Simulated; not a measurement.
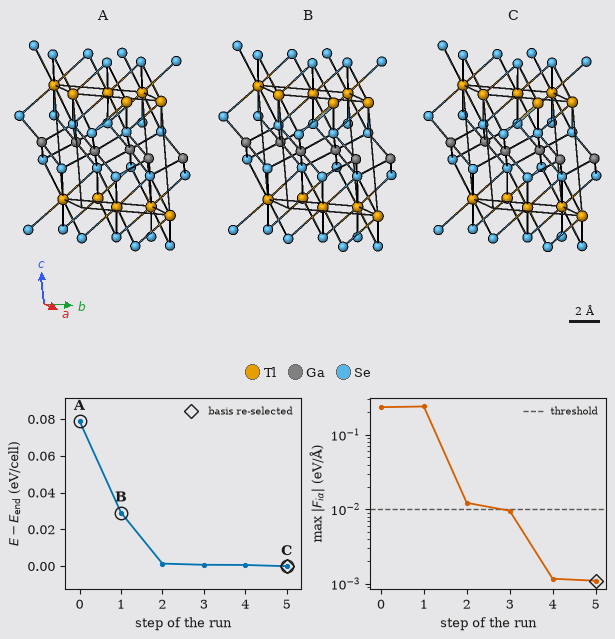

Frames of a relaxation of solid TlGaSe$_{2}$ (built on the LiGaO2-166 type type), marked on the history of the run. Style: ball-and-stick. Shown: the cell of the calculation, reduced to other axes, slightly off an axis. Lengths and directions refer to the drawn axes.

Case: shaken.

These are results of DFT, PBEsol, plane waves, PAW, not measurements. Settings: plane-wave cutoff 420 eV; k-point mesh 6 × 6 × 4; occupations fermi dirac; smearing width 0.05 eV; no spin polarisation; cell and atoms relaxed; force threshold 0.01 eV/Å; at most 120 steps.

### Describe the path.

After 4 accepted moves (5 points after the start) the energy has fallen by 79.0 meV per cell of the calculation. The largest force component goes from 0.24 to 0.0011 eV/Å. Pressure: 1.23 GPa at the start and 0.02 GPa at the end. At 1 point the geometry stayed and the basis and grid were re-selected for the new cell (energy shift of 0.7 meV per cell of the calculation at most each time). The largest moves relative to the cell, 0.053 Å, are those of Tl and Se atoms. By element the largest moves are Tl 0.053 Å, Se 0.052 Å, Ga 0.047 Å. The drawn cell changes as follows: a 3.735 → 3.821 Å (+2.3 %), b 6.575 → 6.581 Å (+0.1 %), c 7.806 → 7.803 Å (0.0 %), α 97.5° → 98.0°, β 103.0° → 104.2°, γ 92.4° → 90.0°; the volume changes by +2.0 %. Among the contacts that change: Ga–Se 2.505 → 2.621 Å, Se–Tl 3.098 → 3.201 Å, Ga–Se 2.551 → 2.610 Å, Se–Tl 3.149 → 3.202 Å. Bond angles that change, for instance: Se–Ga–Se 90.7° → 86.7°, Ga–Se–Tl 99.9° → 96.0°, Se–Ga–Se 176.4° → 180.0°. Within 0.06 Å the space group is P1 at the start and R-3m at the end; at a tighter tolerance it can be lower. Energy changes below include the shifts from bases selected anew. From step 0 to 1: Se atoms move most (0.06 Å), volume +2.9 %, energy −49.8 meV per cell of the calculation. From step 1 to 5: a Se atom moves most (0.07 Å), volume −0.9 %, energy −29.2 meV per cell of the calculation.

Run time: the PBEsol relaxation behind this (8 atoms in its input) needed 5.2 min (wall time) on 2 threads of Arm Neoverse V1, with a peak memory of 0.96 GiB. The command was `dft run input.yaml --threads 2 --pin off --max-ram 2211MiB --backend cpu --events-out ev --progress --plain --runs-dir out`. The host was shared, and the program was a development build.
